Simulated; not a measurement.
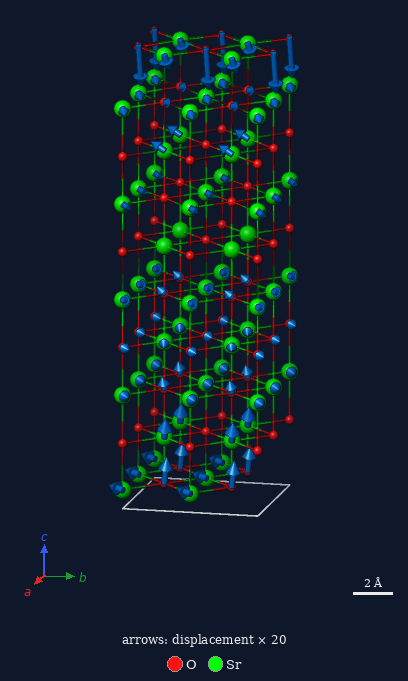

A relaxation of a slab of composition O₁₀Sr₁₀. The starting structure is drawn faded, the final one solid; blue arrows show the displacements, 20 times their true length.

A ball-and-stick model of the 2 × 2 repeat of the cell, outlined in the plane, without the vacuum, seen slightly off an axis.

The calculation used an electronic-structure code, DFT, PBEsol, PAW, plane waves. (plane-wave cutoff 420 eV; k-point mesh 6 × 6 × 1; no spin polarisation; atoms relaxed in a fixed cell; force threshold 0.03 eV/Å; at most 80 steps)

Question: Atoms of which element are displaced furthest, and by how much?

Answer: Oxygen: up to 0.13 Å, against 0.06 Å for strontium.

Question: Describe the change and its energy.

Answer: The largest move relative to the structure's centre is that of an O atom, 0.13 Å at 14° to the normal (−c side). Largest moves by element: O 0.13 Å, Sr 0.06 Å. The cell doesn't change. Among the contacts that change: O–Sr 2.570 → 2.464 Å, Sr–Sr 3.511 → 3.597 Å, Sr–Sr 3.561 → 3.623 Å, O–Sr 2.501 → 2.562 Å. Among the angles between lasting bonds that change: O–Sr–O 177.2° → 179.8°, Sr–O–Sr 177.2° → 179.8°, Sr–O–Sr 88.7° → 91.3°. Over 3 geometry steps the energy falls by 87.2 meV per cell of the calculation. The largest force component goes from 0.53 to 0.012 eV/Å. Cost: 5 s on 1 × NVIDIA GB200 with 8 threads of Arm Neoverse-V2, peak memory 1.8 GiB.
